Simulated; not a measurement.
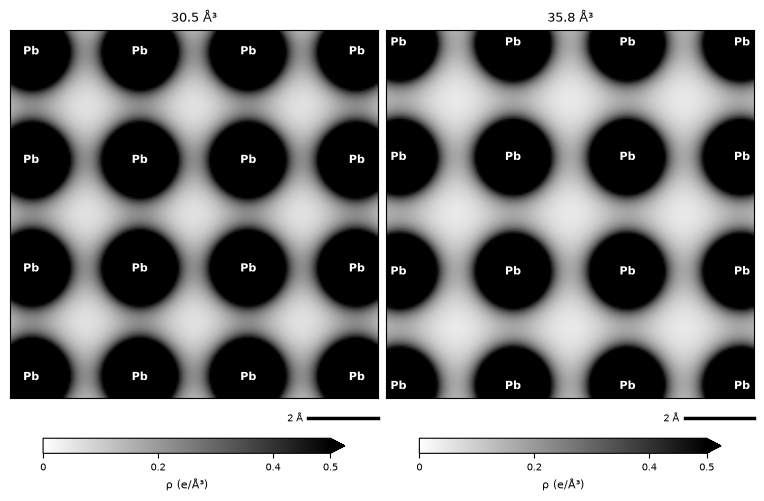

Pb. The valence charge density (pseudo) of cells scaled evenly to different volumes (given per atom above each panel), on the (010) plane of each (indices in the axes of the cell below), at one length scale and on one colour scale.

A generated structure, not necessarily the stable one.

Theory: DFT, r2SCAN, plane waves (500 eV) with PAW, scalar-relativistic.

The density is the valence pseudo-density of a PAW calculation; it isn't the true density close to the nuclei.

The largest cell:

```yaml
crystal:
  lattice:
    - [3.29433, 0.00000, 0.00000]
    - [0.00000, 3.29433, 0.00000]
    - [0.00000, 0.00000, 3.29433]
  atoms:
    - { symbol: Pb, position: [0.00000, 0.00000, 0.00000] }
```

| volume (Å³/atom) | Pb–Pb contact in the plane (Å) | ρ at its midpoint (e/Å³) | 
| --- | --- | --- |
| 30.46 | 3.123 | 0.226 | 
| 33.10 | 3.211 | ? | 
| 35.75 | 3.294 | 0.173 | 

Q: What values belong in the row with question marks?

A: Over the known rows ln ρ falls by 1.56 per Å of Pb–Pb distance (the line through the two), which gives 0.197 e/Å³ at 3.211 Å; the calculation gives 0.197 e/Å³.

The run behind this took 12 s on one thread of Intel Xeon Platinum 8259CL (Skylake/Cascade Lake). Command: `dft run input.yaml --threads 1 --pin off --max-ram 3584MiB --backend cpu --events-out ev --progress --plain --runs-dir out`. The host was shared with other jobs. The program was a development build.
